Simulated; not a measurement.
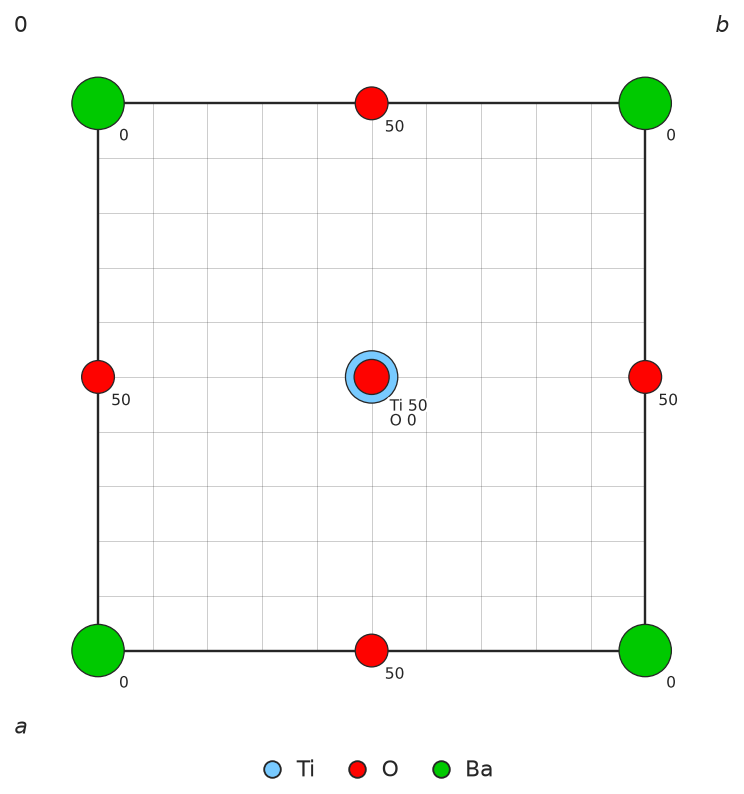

Plan of a unit cell projected along c (a down the page, b across); the numbers are heights in hundredths of c, and atoms on the cell's edges are repeated. The grid marks tenths of a and b. Source: the geometry relaxed with DFT, PAW plane waves, pbe, spin-orbit; the starting structure was generated, so it need not be a known form of this composition. The drawing is computed from the coordinates (standard cell, symmetry found to 0.002 Å).

a = 4.019 Å, b = 4.019 Å, c = 4.019 Å, α = 90.00°, β = 90.00°, γ = 90.00°.

What does the cell contain?

1 Ti, 3 O, 1 Ba: BaTiO3, Z = 1.

Which space group?

No. 221, Pm-3m, primitive cubic.

Give the fractional coordinates of all atoms, to two places.

```tsv
atom	x	y	z
Ti	0.50	0.50	0.50
O	0.50	0.50	0.00
O	0.00	0.50	0.50
O	0.50	0.00	0.50
Ba	0.00	0.00	0.00
```

Run time: the run behind this (5 atoms in its input) took 3.2 min on 2 threads (processor not recorded). The command was `dft run input.yaml --threads 2 --pin off --max-ram 2560MiB --backend cpu --events-out ev --progress --plain --runs-dir out`. The program was a development build.
